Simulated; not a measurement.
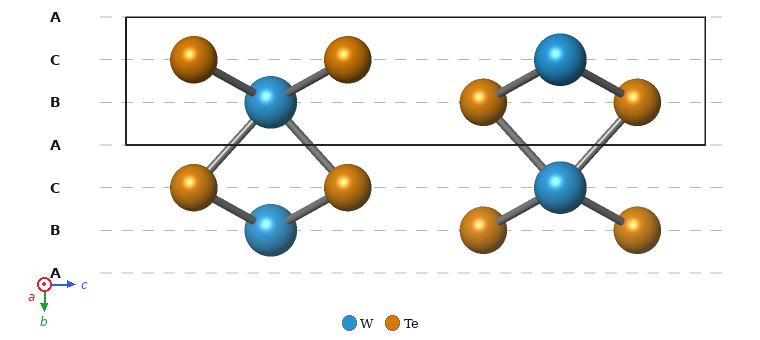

Projection along an edge of the hexagonal mesh, stacking direction c to the right. The dashed lines mark the three columns A (0, 0), B (1/3, 2/3) and C (2/3, 1/3). The sequence starts with the first layer at or above the cell's origin.

The compound is Te2W (space group P6_3/mmc, No. 194), taken as coordinates from a relaxation with DFT, PBE-D3(BJ), plane waves, PAW; the starting structure was generated, so it need not be a known form of this composition.

> Read off the stacking sequence over one period.

Te(C) – W(B) – Te(C) – Te(B) – W(C) – Te(B) (six layers in 13.73 Å).

> How are the Te layers alone stacked?

Te layers alone: CCBB, a sequence in which some neighbouring layers lie directly above each other.

> Which positions between or in the Te layers do the other atoms fill?

W: two trigonal-prismatic sites in each hexagonal cell. Two of the four gaps between Te layers are empty, 3.21 Å wide.

> What short polytype symbol fits?

Polytype symbol 2H, the symbol of a layered MX2 polytype (number of slabs in the repeat and lattice).

Heights of the layers:

| layer | atoms (column) | height (Å) | to next (Å) |
| --- | --- | --- | --- |
| 1 | Te(C) | 1.61 | 1.82 |
| 2 | W(B) | 3.43 | 1.82 |
| 3 | Te(C) | 5.26 | 3.21 |
| 4 | Te(B) | 8.47 | 1.82 |
| 5 | W(C) | 10.30 | 1.82 |
| 6 | Te(B) | 12.12 | 3.21 |

Cost: the PBE-D3(BJ) relaxation behind this (6 atoms in its input) needed 23 s of wall time on 2 threads of AMD EPYC 7R13 (Zen 3), with a peak memory of 0.77 GiB. Launch command: `dft run input.yaml --threads 2 --pin off --max-ram 20275MiB --backend cpu --events-out ev --progress --plain --runs-dir out`. The host was shared, so the time is rough. The program was a development build.
